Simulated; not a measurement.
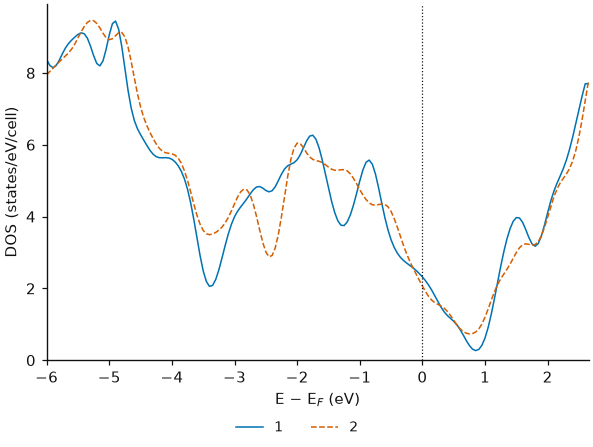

Densities of states of two runs on YAgAs2, space group Cmme, 8 atoms in the cell, each from its own Fermi level, built from the levels of each run's k mesh with Gaussians 0.4 eV wide, which blur the band edges.

Base run: DFT with PBE, PAW plane waves, no spin polarisation, 5×5×2 k mesh, 420 eV cutoff.

The second run changes kpoints.mp_grid.grid from [5, 5, 2] to [8, 8, 3] and scf.n_extra_bands from the default to 16.

**Which curve is the changed run?**

Curve 2. Both runs have no gap on their mesh. The finer mesh has more levels, so its curve is smoother. The free energy falls by 6.7 meV an atom.

On the base run: The structure was built from a prototype or by substitution, so it need not be a known phase. The atoms aren't at rest in this cell (largest force 2.6 eV/Å), so the relaxed material can differ.

Time and hardware: of two timed runs behind this (inputs of 8 atoms), the shorter took 7.1 s of wall time and the longer 16 s, on one thread of Intel Xeon Platinum 8488C (Sapphire Rapids). The hosts were shared, and the program was a development build.
